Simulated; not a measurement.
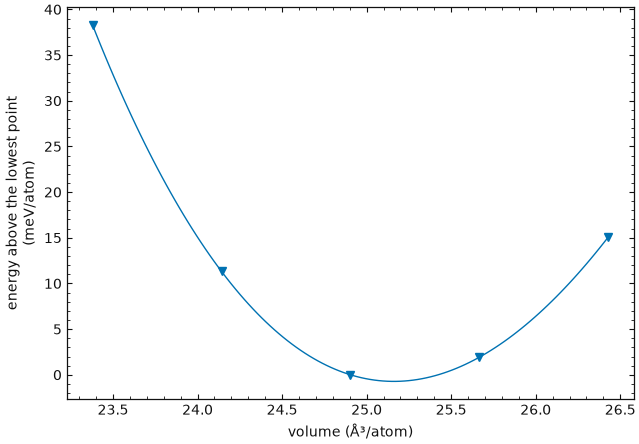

The plot gives the computed energy above the lowest point against volume for LaS, space group Fm-3m (No. 225) (one of a set of cubic test structures, which need not be the stable phase).

How it was computed, with a development build: equation of state of a cubic crystal from periodic Kohn-Sham density functional theory without spin, third-order Birch-Murnaghan fit to the free energies; pressure corrected for the finite basis. Level: HSE06.

structure type rock salt; atoms in cell 2; space group number 225; lattice centring face-centred primitive; k mesh 4×4×4; occupation method Fermi–Dirac; occupation width 0.1 eV; wave cutoff 600 eV; datasets hand-made PAW; density tolerance 1e-10 eV; bands 13; density cutoff ratio 5; search for lower states default; exchange singularity regularized.

How stiff is the solid, and where is its volume at rest?

Answer. A third-order Birch–Murnaghan fit gives V0 = 25.16 Å³/atom, B0 = 86.6 GPa and B′ = 4.5.

Limits of the calculation: coarse k-mesh, values are not converged in k.
